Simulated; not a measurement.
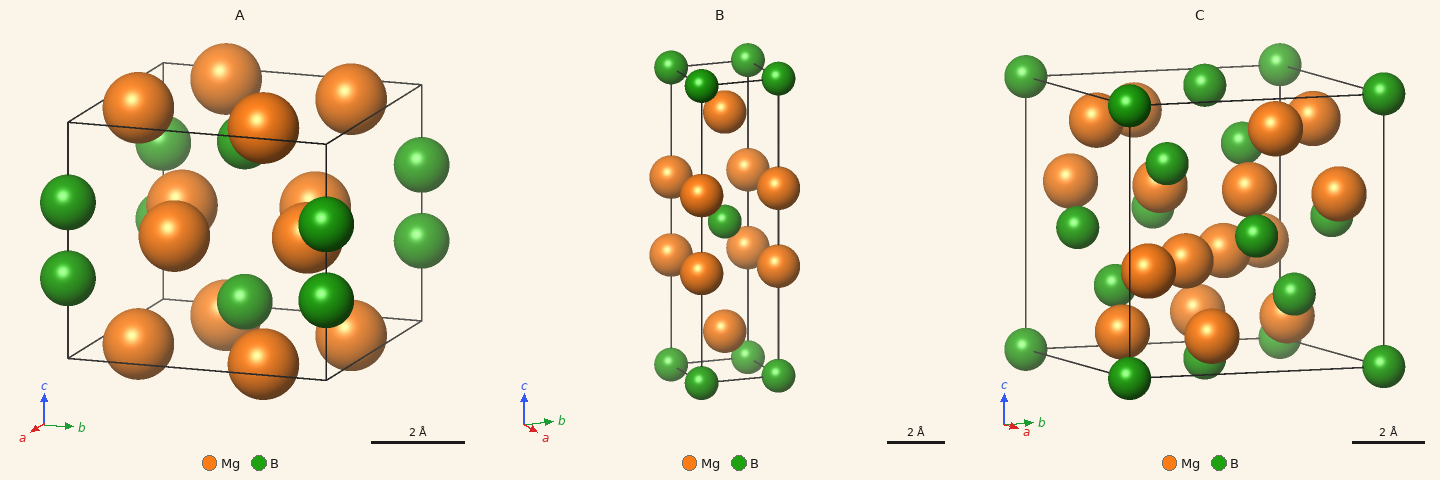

Three structures of Mg₂B, each relaxed to rest (conventional cells in solid outline, small ones repeated, each panel with its own scale). Method: DFT PBE, scalar-relativistic, plane waves, PAW, without spin polarisation.

What are the structures shown?

A: 12 atoms a cell on a body-centred tetragonal lattice, I4/m; B: 6 atoms a cell on a body-centred tetragonal lattice, I4/mmm; C: cubic Laves phase (C15, MgCu₂ type), Fd-3m.

Which of these is lowest in energy, and how far above it do the others lie?

A, then B (+260 meV/atom) and C (+1086 meV/atom), energies at zero smearing.

Collect the results in a table.

| panel | structure | E − E(lowest) (meV/atom) | volume (Å³/atom) | gap (eV) |
| --- | --- | --- | --- | --- |
| A | I4/m | 0 | 15.4 | metal |
| B | I4/mmm | 260 | 15.7 | metal |
| C | Fd-3m | 1086 | 18.8 | metal |

Some of these may be structure types tried for this composition rather than known phases, and the most stable form need not be among them. Gaps are taken on the k-mesh, the band path or extra points of each run.

Timing: 3 timed runs behind this (PBE cell relaxation; inputs of 3 to 6 atoms) took 8.7 s to 3 min of wall time each, on one thread of Intel Xeon 6975P-C (Granite Rapids). Launch command: `dft run input.yaml --threads 1 --pin off --max-ram 2560MiB --backend cpu --events-out ev --progress --plain --runs-dir out`. The hosts were shared, and the program was a development build.
